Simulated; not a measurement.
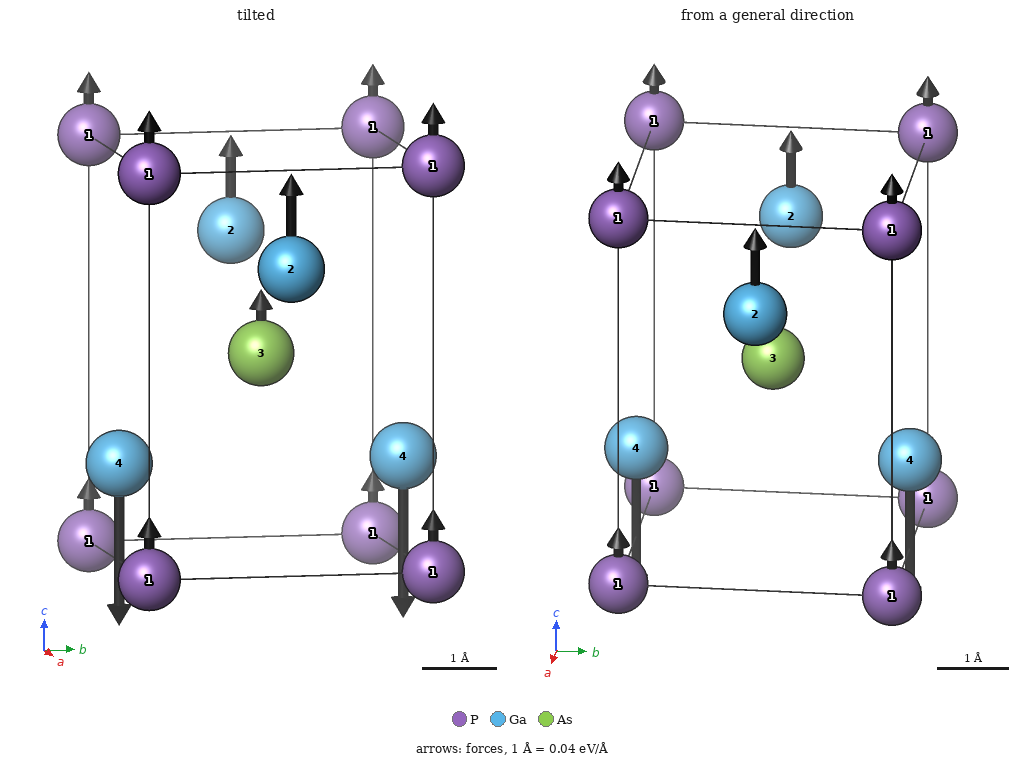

The image is a spheres-only drawing of a crystal, viewed slightly off an axis and from a general direction. The simulation cell is drawn as a box. The arrows are the computed forces on the atoms.

System: Ga₂AsP. The numbers come from DFT, PBE, plane waves, PAW, using plane-wave cutoff 420 eV, k-point mesh 6×6×6, Fermi-Dirac smearing of 0.02 eV, no spin polarisation.

Q: Judging by the arrows, is the geometry relaxed?

A: No. The atoms still feel forces of up to about 0.072 eV/Å, above a usual threshold of 0.01 to 0.03 eV/Å.

Q: Identify the atom with the maximum force.

A: Ga4, about 0.072 eV/Å.

Q: How do the mean forces compare between the elements?

A: Mean magnitudes: about Ga 0.053 eV/Å, As 0.018 eV/Å, P 0.019 eV/Å.

The model was built from a structure type filled with these elements by a generator (whether the compound takes this form wasn't checked). The cell was then strained or its atoms displaced on purpose. The program was used for an electronic-structure calculation on it.

Time and hardware: the PBE single point behind this (4 atoms in its input) took 5.7 s of wall time on 4 threads (processor not recorded). The program was a development build.
